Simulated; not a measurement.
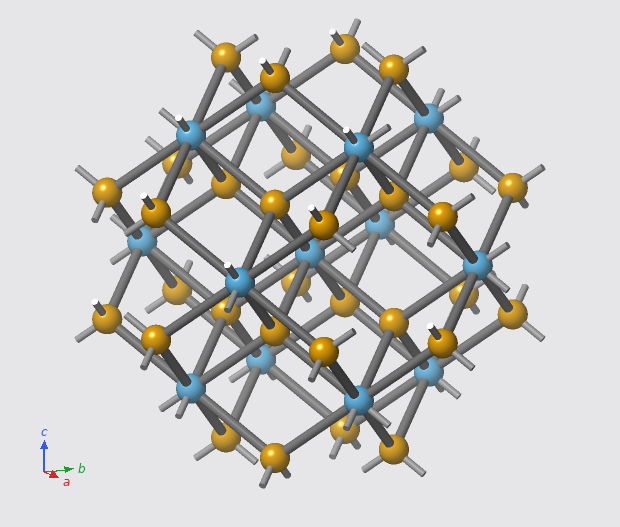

A cut-out of a periodic net derived from a crystal structure. Nodes are coloured by topological kind. Edges to nodes outside the piece are drawn as stubs.

Classify the net: periodicity, connectivity, name.

Answer. A binodal (4,8)-connected, three-periodic net. It is the flu net, known from fluorite.

Give point symbol and coordination sequence of each kind of node.

Answer. 4-connected node: 4^6, sequence 4, 22, 24, 82, 64, 182; 8-connected node: 4^12.6^12.8^4, sequence 8, 12, 48, 42, 128, 92.

The net was derived as follows. Rb₂Te (space group Fm-3m, No. 225). Coordinates: the input geometry of an electronic-structure calculation (not necessarily at equilibrium); the starting structure was generated, so it need not be a known form of this composition. Bonds are taken as Rb–Te below 4.2 Å. Atoms with one bond or none are removed and atoms with two bonds are replaced by edges, until no such atom is left. Rb is a 4-connected node; Te is an 8-connected node, in the ratio 2:1.

Cost: the calculation behind this (3 atoms in its input) needed 2.6 min on 2 threads (processor not recorded). Launch command: `dft run input.yaml --threads 2 --pin off --max-ram 3686MiB --backend cpu --events-out ev --progress --plain --runs-dir out`. The program was a development build.
